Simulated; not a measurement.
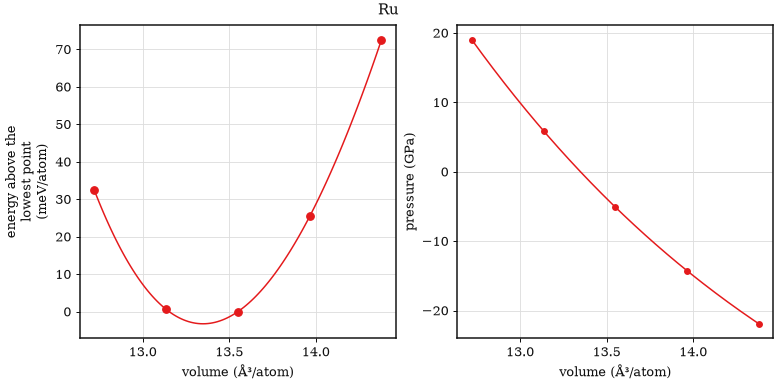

The plot gives the computed energy above the lowest point and pressure against volume for Ru, space group Fm-3m (No. 225) (one of a set of cubic test structures, which need not be the stable phase).

Computed with a development build: equation of state of a cubic crystal from periodic Kohn-Sham density functional theory without spin, third-order Birch-Murnaghan fit to the free energies; pressure corrected for the finite basis. Level: HSE06.

- structure type: fcc
- atoms in cell: 1
- space group number: 225
- lattice centring: face-centred primitive
- k mesh: 6×6×6
- occupation method: Fermi–Dirac
- occupation width: 0.1 eV
- wave cutoff: 700 eV
- datasets: hard PAW
- density tolerance: 1e-10 eV
- bands: 12
- density cutoff ratio: 4
- search for lower states: default
- exchange singularity: regularized

Q: Give the fitted equation-of-state parameters.

A: A third-order Birch–Murnaghan fit gives V0 = 13.35 Å³/atom, B0 = 352 GPa and B′ = 4.8.

Q: What does the pressure do across the range?

A: It falls from 19.0 GPa at volume 12.72 Å³/atom to −21.9 GPa at 14.38 Å³/atom, and changes sign near 13.36 Å³/atom.

Note: coarse k-mesh, values are not converged in k; cubic model structure, not the ambient form; pseudopotentials made with PBE, not this functional.
